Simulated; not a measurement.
# Si₁₂₈C₁₂₇: geometry relaxation (part 4 of 4)

Continued. System: Si₁₂₈C₁₂₇ (defect cell, 255 atoms in the cell). Method: DFT, PBEsol, PAW, plane waves; cutoff 420 eV, 1×1×1 k-mesh, Fermi–Dirac smearing of 0.01 eV.

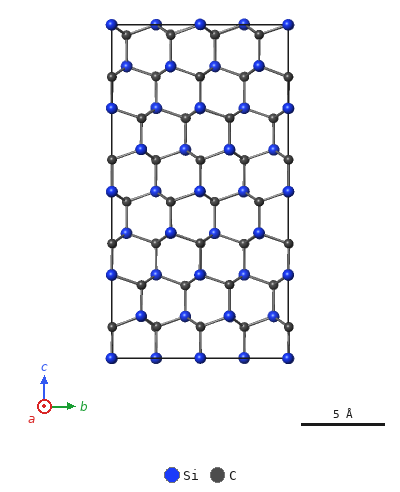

Figure 1. The input geometry (ball-and-stick view of the cell of the calculation, along the a axis).

**Log, continued**
```
    - { symbol: C, position: [0.12517923709429196, 0.7483876819344953, 0.5935845350409696] }
    - { symbol: C, position: [0.7499358301853792, 0.00022163147054675322, 0.09369341381611504] }
    - { symbol: C, position: [0.7503190615081079, -0.00037162553901144853, 0.5936438798019242] }
    - { symbol: C, position: [0.6248238668300654, 0.25019338681282083, 0.09377881049016763] }
    - { symbol: C, position: [0.6245925482106786, 0.24560408701904754, 0.5944162720891789] }
    - { symbol: C, position: [0.4998717156578547, 0.5002395700037868, 0.09368727251452694] }
    - { symbol: C, position: [0.3748685994358906, 0.7503001958196256, 0.09357837754123183] }
    - { symbol: C, position: [0.37266882934372136, 0.7520856856850061, 0.592039127714341] }
    - { symbol: C, position: [0.8748501377255744, 0.2500917688519713, 0.09381430009890389] }
    - { symbol: C, position: [0.8744485422326553, 0.24973467911204952, 0.5938390393886869] }
    - { symbol: C, position: [0.749882504853473, 0.5001656339804047, 0.09370073152326286] }
    - { symbol: C, position: [0.7407604943413898, 0.49794622418938417, 0.5942125659591941] }
    - { symbol: C, position: [0.6248762164044164, 0.7503003677178084, 0.09357504422236065] }
    - { symbol: C, position: [0.6270923204210097, 0.7521598393633658, 0.5920547879196173] }
    - { symbol: C, position: [0.8748418884773695, 0.7502932935934203, 0.09353982690060743] }
    - { symbol: C, position: [0.8744517423954155, 0.7483042315576348, 0.593578616955242] }
    - { symbol: C, position: [-0.0001091431507646599, 1.0012672225615327, 0.34379283280046985] }
    - { symbol: C, position: [0.9998744080287701, 0.9988686153923535, 0.8435837484277587] }
    - { symbol: C, position: [0.2500819612916208, 0.0022191054458981434, 0.3436276343579278] }
    - { symbol: C, position: [0.25003974417205793, 0.9984627360356022, 0.8436420913277185] }
    - { symbol: C, position: [0.1249667645583792, 0.2515689923026889, 0.34388003150594876] }
    - { symbol: C, position: [0.12492421287390656, 0.24881705721822472, 0.8438082551950291] }
    - { symbol: C, position: [0.9999029875679146, 0.5014739150867135, 0.34396983935999126] }
    - { symbol: C, position: [-0.00012790721439464572, 0.49874167928732877, 0.8435471855154415] }
    - { symbol: C, position: [0.49989292658843526, 0.002044296313259807, 0.34365940077873863] }
    - { symbol: C, position: [0.4998760742389687, -0.0016866172848606837, 0.8437213151741039] }
    - { symbol: C, position: [0.3758661231626038, 0.2527617759827309, 0.34488102490899036] }
    - { symbol: C, position: [0.3749240521261868, 0.24799957986522186, 0.844519918228105] }
    - { symbol: C, position: [0.24976697736201928, 0.5012319402189737, 0.34347665289489315] }
    - { symbol: C, position: [0.24973063218426308, 0.4989521932925405, 0.8439834369293988] }
    - { symbol: C, position: [0.12486198000049772, 0.7511534361044104, 0.343691909149605] }
    - { symbol: C, position: [0.12491740405700351, 0.7486554799109664, 0.8434498927244138] }
    - { symbol: C, position: [0.7497049838245589, 0.002235933290528802, 0.34361882975361824] }
    - { symbol: C, position: [0.7497179398990086, 0.9984824357467632, 0.8436368769538551] }
    - { symbol: C, position: [0.6239154526427098, 0.25277021181055603, 0.344877066534236] }
    - { symbol: C, position: [0.6248242467531272, 0.24802761082041283, 0.8444947178910759] }
    - { symbol: C, position: [0.499908947823003, 0.5028155160858044, 0.34360577861481234] }
    - { symbol: C, position: [0.4998715489687089, 0.49911076863922654, 0.8439264793514796] }
    - { symbol: C, position: [0.37471746148602225, 0.7523757978998578, 0.3431392042201514] }
    - { symbol: C, position: [0.37569941814612384, 0.7478362404540639, 0.8421511608424116] }
    - { symbol: C, position: [0.8748269774586532, 0.2515796444819659, 0.34387811437549337] }
    - { symbol: C, position: [0.8748280966483597, 0.24882348527139003, 0.8438032542262821] }
    - { symbol: C, position: [0.7500422184429401, 0.5012172490335944, 0.3434473528093752] }
    - { symbol: C, position: [0.7500080931580798, 0.4989287700094228, 0.843955319324579] }
    - { symbol: C, position: [0.6250689902239122, 0.7523991231404492, 0.34311812939776465] }
    - { symbol: C, position: [0.6240595069194096, 0.747845533857565, 0.8421551911404974] }
    - { symbol: C, position: [0.8749130836393639, 0.7511574191688823, 0.34368164013365066] }
    - { symbol: C, position: [0.8748202447961044, 0.7486644135709801, 0.8434470012530068] }
    - { symbol: C, position: [0.9998776896468072, 0.16753283508157688, 0.21917457417229996] }
    - { symbol: C, position: [-0.00014374030852491103, 0.16549061683700164, 0.7190895051509058] }
    - { symbol: C, position: [0.250234550736545, 0.16805444088051394, 0.21935473350178716] }
    - { symbol: C, position: [0.24974826435492134, 0.16442375727739902, 0.7193737454145253] }
    - { symbol: C, position: [0.12474916949147413, 0.41754875483425197, 0.21900908247100856] }
    - { symbol: C, position: [0.12519163109361273, 0.41519549346944606, 0.7190357224654814] }
    - { symbol: C, position: [0.9998770514557128, 0.6675555954387659, 0.2189230519754854] }
    - { symbol: C, position: [0.9998501822379687, 0.6652393449621711, 0.7188346723635017] }
    - { symbol: C, position: [0.4998695081946318, 0.16792912532109064, 0.21926529339013973] }
    - { symbol: C, position: [0.49984514480979825, 0.16428309817588477, 0.7194440664108649] }
    - { symbol: C, position: [0.37492650928858223, 0.4177339485191332, 0.21908871994978782] }
    - { symbol: C, position: [0.3742399837258134, 0.41282409101523543, 0.721792228398279] }
    - { symbol: C, position: [0.24984690637105095, 0.6675842797623601, 0.2188905784856214] }
    - { symbol: C, position: [0.24971819670116566, 0.6645611054219481, 0.7184930744372849] }
    - { symbol: C, position: [0.12495570145382393, 0.9176136529328814, 0.2190880336115189] }
    - { symbol: C, position: [0.12482135064881265, 0.9150281572323087, 0.7189173817640986] }
    - { symbol: C, position: [0.7495145442108138, 0.16806118631302727, 0.21934918739005227] }
    - { symbol: C, position: [0.7499612558722165, 0.16446614927408265, 0.7193636154205152] }
    - { symbol: C, position: [0.6248236278933375, 0.4177338965103081, 0.21908041807904868] }
    - { symbol: C, position: [0.6253670629478144, 0.4128636556164438, 0.7217249137192661] }
    - { symbol: C, position: [0.4998709768660746, 0.6677899819480608, 0.21884501507969584] }
    - { symbol: C, position: [0.49988475145480193, 0.6596486063784255, 0.7129126169292125] }
    - { symbol: C, position: [0.3748861216869941, 0.917956512431125, 0.2188601022277553] }
    - { symbol: C, position: [0.375120865720594, 0.9143551091762366, 0.7186299805036889] }
    - { symbol: C, position: [0.8750146179399945, 0.41755362643123417, 0.21900195937489372] }
    - { symbol: C, position: [0.87451949068329, 0.4152175686151628, 0.7190167658307812] }
    - { symbol: C, position: [0.7499000368391571, 0.667587162491365, 0.2188813506343775] }
    - { symbol: C, position: [0.7500047607624456, 0.6645606859994895, 0.7184850743073526] }
    - { symbol: C, position: [0.6248615674449388, 0.9179679858887979, 0.21885167283202306] }
    - { symbol: C, position: [0.624603604422433, 0.9143791360390249, 0.7186236181504115] }
    - { symbol: C, position: [0.8747921489600858, 0.9176204150670692, 0.21908292679769303] }
    - { symbol: C, position: [0.8748736691813995, 0.9150330177123379, 0.7189083965329351] }
    - { symbol: C, position: [0.12467102280567267, 0.08510277840538819, 0.4690666483898795] }
    - { symbol: C, position: [0.12493616752282863, 0.08272196611454861, 0.9689938762692398] }
    - { symbol: C, position: [0.999913789781969, 0.33460724870024644, 0.4692225271092751] }
    - { symbol: C, position: [0.9998872592470609, 0.3327583830337246, 0.9690965648155945] }
    - { symbol: C, position: [0.3754646162062617, 0.08632183526756178, 0.4692940068987775] }
    - { symbol: C, position: [0.37492687349760795, 0.08253686192708808, 0.969234160134721] }
    - { symbol: C, position: [0.25022274439406544, 0.3348303143961654, 0.4694171046106512] }
    - { symbol: C, position: [0.24986395390108487, 0.33279149003459, 0.9691764213856914] }
    - { symbol: C, position: [0.12546731104104447, 0.5839695940537706, 0.4696250841331992] }
    - { symbol: C, position: [0.12477873058284938, 0.582800772468954, 0.9690222423222284] }
    - { symbol: C, position: [-0.00012199871739744334, 0.8341993549859281, 0.4690482666023127] }
    - { symbol: C, position: [0.9998904344154655, 0.8328297070335196, 0.9688382416202045] }
    - { symbol: C, position: [0.624329940342709, 0.0863271979991792, 0.46927689863655897] }
    - { symbol: C, position: [0.6248419444141289, 0.08254386776864446, 0.9692236457690022] }
    - { symbol: C, position: [0.49990113562860633, 0.3440868425299626, 0.4740042013180081] }
    - { symbol: C, position: [0.4998884433156484, 0.33288872967945915, 0.9691838234064023] }
    - { symbol: C, position: [0.3725031823846121, 0.5884697369425588, 0.4672865727127633] }
    - { symbol: C, position: [0.3748292988805032, 0.5828880021370785, 0.9689613024057449] }
    - { symbol: C, position: [0.24869989466894882, 0.8367966828191693, 0.468283546438153] }
    - { symbol: C, position: [0.2501610599942641, 0.8325353009723299, 0.9685496101889839] }
    - { symbol: C, position: [0.8751307162462448, 0.08511422813380516, 0.4690540925244535] }
    - { symbol: C, position: [0.8748369023820336, 0.08272624887128557, 0.9689912814923135] }
    - { symbol: C, position: [0.7495771716681785, 0.3348250324819184, 0.469405049362117] }
    - { symbol: C, position: [0.7499100740497655, 0.33279018465164806, 0.9691667745227238] }
    - { symbol: C, position: [0.6274158862732447, 0.5884982337956796, 0.46722845707073424] }
    - { symbol: C, position: [0.6249465184987265, 0.5828856061962482, 0.9689557818636781] }
    - { symbol: C, position: [0.4999105664324594, 0.835325408818925, 0.4684815210438725] }
    - { symbol: C, position: [0.49988716828535734, 0.8325189120948517, 0.9686161442838608] }
    - { symbol: C, position: [0.8743496374174337, 0.5839734742683909, 0.46961646229302445] }
    - { symbol: C, position: [0.8749870770413628, 0.5827989517578918, 0.9690105244377634] }
    - { symbol: C, position: [0.7511064652496489, 0.8368140679737747, 0.4682754388919438] }
    - { symbol: C, position: [0.7496139393805772, 0.8325402593198868, 0.968547227940023] }
--- Löwdin populations: 255 sites ---
  site symbol       q [e]
     0     Si      2.9475
     1     Si      2.9468
     2     Si      2.9470
     3     Si      2.9463
     4     Si      2.9473
     5     Si      2.9459
     6     Si      2.9472
     7     Si      2.9462
     8     Si      2.9462
     9     Si      2.9469
    10     Si      2.9493
    11     Si      2.9419
    12     Si      2.9463
    13     Si      2.9427
    14     Si      2.9472
    15     Si      2.9465
    16     Si      2.9470
    17     Si      2.9463
    18     Si      2.9493
    19     Si      2.9419
    20     Si      2.9457
    21     Si      2.9514
    22     Si      2.9458
    23     Si      2.9592
    24     Si      2.9473
    25     Si      2.9461
    26     Si      2.9463
    27     Si      2.9430
    28     Si      2.9458
    29     Si      2.9593
    30     Si      2.9472
    31     Si      2.9463
    32     Si      2.9609
    33     Si      2.9611
    34     Si      2.9614
    35     Si      2.9551
    36     Si      2.9604
    37     Si      2.9753
    38     Si      2.9609
    39     Si      2.9636
    40     Si      2.9605
    41     Si      2.9534
    42     Si      2.9604
    43     Si      3.2652
    44     Si      2.9607
    45     Si      2.9608
    46     Si      2.9611
    47     Si      2.9613
    48     Si      2.9613
    49     Si      2.9554
    50     Si      2.9604
    51     Si      3.2598
    52     Si      2.9605
    53     Si      3.2699
    54     Si      2.9603
    55     Si      2.9532
    56     Si      2.9604
    57     Si      2.9741
    58     Si      2.9608
    59     Si      2.9614
    60     Si      2.9603
    61     Si      2.9526
    62     Si      2.9611
    63     Si      2.9621
    64     Si      2.9603
    65     Si      2.9607
    66     Si      2.9607
    67     Si      2.9608
    68     Si      2.9620
    69     Si      2.9590
    70     Si      2.9608
    71     Si      2.9592
    72     Si      2.9620
    73     Si      2.9605
    74     Si      2.9607
    75     Si      2.9610
    76     Si      2.9620
    77     Si      2.9590
    78     Si      2.9760
    79     Si      2.9583
    80     Si      2.9553
    81     Si      2.9613
    82     Si      2.9582
    83     Si      2.9636
    84     Si      2.9603
    85     Si      2.9607
    86     Si      2.9608
    87     Si      2.9593
    88     Si      2.9549
    89     Si      2.9613
    90     Si      2.9600
    91     Si      2.9635
    92     Si      2.9621
    93     Si      2.9606
    94     Si      2.9582
    95     Si      2.9636
    96     Si      2.9469
    97     Si      2.9472
    98     Si      2.9455
    99     Si      2.9473
   100     Si      2.9454
   101     Si      2.9470
   102     Si      2.9511
   103     Si      2.9463
   104     Si      2.9462
   105     Si      2.9466
   106     Si      2.9504
   107     Si      2.9462
   108     Si      2.9487
   109     Si      2.9465
   110     Si      2.9467
   111     Si      2.9475
   112     Si      2.9452
   113     Si      2.9474
   114     Si      2.9503
   115     Si      2.9462
   116     Si      3.2591
   117     Si      2.9467
   118     Si      2.9395
   119     Si      2.9477
   120     Si      2.9455
   121     Si      2.9469
   122     Si      2.9487
   123     Si      2.9465
   124     Si      2.9395
   125     Si      2.9477
   126     Si      2.9466
   127     Si      2.9476
   128      C      4.9627
   129      C      4.9596
   130      C      4.9625
   131      C      4.9653
   132      C      4.9626
   133      C      4.9616
   134      C      4.9635
   135      C      4.9460
   136      C      4.9632
   137      C      4.9713
   138      C      4.9628
   139      C      4.9533
   140      C      4.9630
   141      C      4.9172
   142      C      4.9625
   143      C      4.9617
   144      C      4.9625
   145      C      4.9647
   146      C      4.9628
   147      C      4.9533
   148      C      4.9630
   149      C      4.9633
   150      C      4.9564
   151      C      4.9626
   152      C      4.9619
   153      C      4.9630
   154      C      4.9175
   155      C      4.9633
   156      C      4.9570
   157      C      4.9625
   158      C      4.9615
   159      C      4.9628
   160      C      4.9628
   161      C      4.9636
   162      C      4.9631
   163      C      4.9630
   164      C      4.9628
   165      C      4.9615
   166      C      4.9623
   167      C      4.9637
   168      C      4.9640
   169      C      4.9569
   170      C      4.9651
   171      C      4.9638
   172      C      4.9639
   173      C      4.9626
   174      C      4.9625
   175      C      4.9637
   176      C      4.9632
   177      C      4.9569
   178      C      4.9650
   179      C      4.9651
   180      C      4.9661
   181      C      4.9647
   182      C      4.9559
   183      C      4.9630
   184      C      4.9628
   185      C      4.9638
   186      C      4.9637
   187      C      4.9648
   188      C      4.9559
   189      C      4.9626
   190      C      4.9625
   191      C      4.9736
   192      C      4.9737
   193      C      4.9718
   194      C      4.9758
   195      C      4.9743
   196      C      4.9725
   197      C      4.9737
   198      C      4.9746
   199      C      4.9730
   200      C      4.9753
   201      C      4.9739
   202      C      4.9652
   203      C      4.9743
   204      C      4.9745
   205      C      4.9736
   206      C      4.9740
   207      C      4.9719
   208      C      4.9757
   209      C      4.9739
   210      C      4.9652
   211      C      4.9745
   212      C      4.9243
   213      C      4.9751
   214      C      4.9728
   215      C      4.9743
   216      C      4.9726
   217      C      4.9743
   218      C      4.9746
   219      C      4.9751
   220      C      4.9728
   221      C      4.9735
   222      C      4.9740
   223      C      4.9745
   224      C      4.9735
   225      C      4.9750
   226      C      4.9738
   227      C      4.9714
   228      C      4.9750
   229      C      4.9745
   230      C      4.9742
   231      C      4.9707
   232      C      4.9746
   233      C      4.9734
   234      C      4.9734
   235      C      4.9714
   236      C      4.9749
   237      C      4.9233
   238      C      4.9739
   239      C      4.9694
   240      C      4.9743
   241      C      4.9775
   242      C      4.9716
   243      C      4.9745
   244      C      4.9736
   245      C      4.9746
   246      C      4.9742
   247      C      4.9700
   248      C      4.9742
   249      C      4.9744
   250      C      4.9732
   251      C      4.9706
   252      C      4.9746
   253      C      4.9776
   254      C      4.9716
  spilling = 0.009767 (of n_electrons = 1020.000000)
```

**Summary**

| quantity | value |
| --- | --- |
| outcome | converged |
| electrons treated | 1020 |
| free energy | −110943.7708 eV |
| Fermi energy | 10.981 eV |
| largest force (length of the vector) at the end | 0.015 eV/Å |
| hardware | 1 × NVIDIA GB300 Max-Q, 8 threads of Arm Neoverse-V2, 125 GiB of memory available, shared host |
| wall time | 30 s (CPU time 44 s) |
| peak memory | 2.9 GiB |

**Notes**

The k-point mesh may be coarse for a cell of this size, so the results may not be converged.
